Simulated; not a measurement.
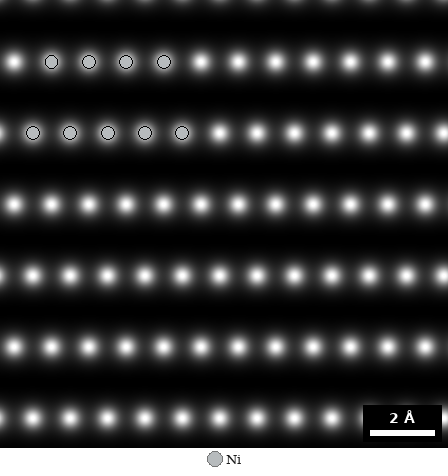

Projected-potential map of Ni (I4_1/amd, No. 141) along [201]. Computed as the sum of neutral-atom potentials (tabulated electron scattering factors, B = 0.8 Å²) projected along the beam and smoothed by 0.25 Å; brighter is more positive. Model: the end point of a relaxation with DFT PBE, scalar-relativistic, plane waves, PAW; the starting structure was generated, so it need not be a known form of this composition.

Coloured dots in one corner mark the columns of the model.

**Describe what the image shows.**

The columns repeat on a centred rectangular net of 1.17 × 4.45 Å (plane group c2mm). All columns are alike (Ni). The shortest distance between visible columns is 1.17 Å in projection. Along the beam the structure repeats every 9.23 Å (by the cell; the image doesn't show it).

**What mean inner potential do neutral atoms give for this crystal?**

About 26 V (the sum of the forward scattering factors over the cell volume; bonding usually lowers the true value).

Cost: the PBE cell relaxation behind this (2 atoms in its input) took 7.1 min of wall time on one thread (processor not recorded). The program was a development build.
